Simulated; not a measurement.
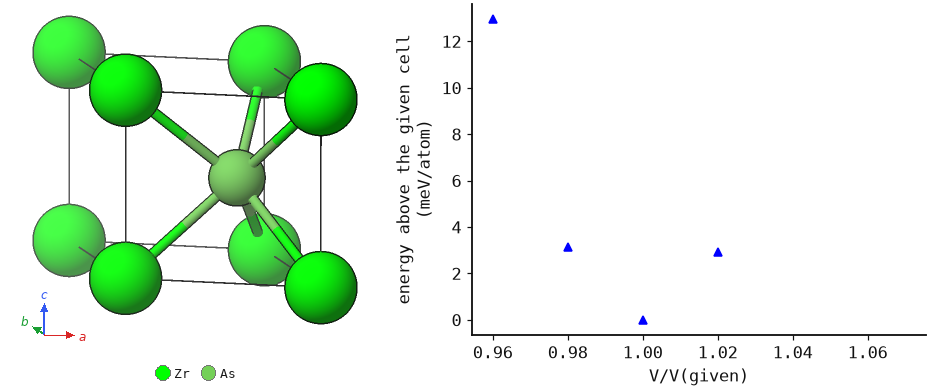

The picture above shows the energy above the given cell against V/V(given) for ZrAs, space group P-6m2 (No. 187) (cell built by us, not taken from a database). The conventional cell is drawn beside the plot.

Starting cell:
```xyz
2
Lattice="3.6884 0.0000 0.0000 -1.8442 3.1942 0.0000 0.0000 0.0000 3.5177" Properties=species:S:1:pos:R:3 pbc="T T T"
Zr    0.0000    0.0000    0.0000
As    1.8442    1.0647    1.7589
```

Method: plane-wave density functional theory, PAW datasets, Gaussian smearing 0.05 eV: equation of state, the given cell scaled in volume with shape and atoms relaxed at each volume (as far as symmetry leaves them free); third-order Birch-Murnaghan fit. Level: r2SCAN, no spin polarisation.

- PAW set: soft_2
- wave cutoff: 500 eV
- k mesh: 10×10×10
- symmetry use: detected

V(given) is 20.72 Å³/atom.

The points at V/V(given) 1.04 and 1.07 are left out of the plot. What values does the calculation give there?

```json
{"V/V(given)": "1.04", "energy above the given cell (meV/atom)": "11.34"}
{"V/V(given)": "1.07", "energy above the given cell (meV/atom)": "33.12"}
```

Wall time of the runs with 2 atoms in the input, where recorded: r2SCAN fixed-volume relaxation (5 runs), 26 to 29 s each; r2SCAN single point, 32 s. They ran on 2 threads of Arm Neoverse V2. Each time covers all that its run computed. The hosts were shared, and the program was a development build.
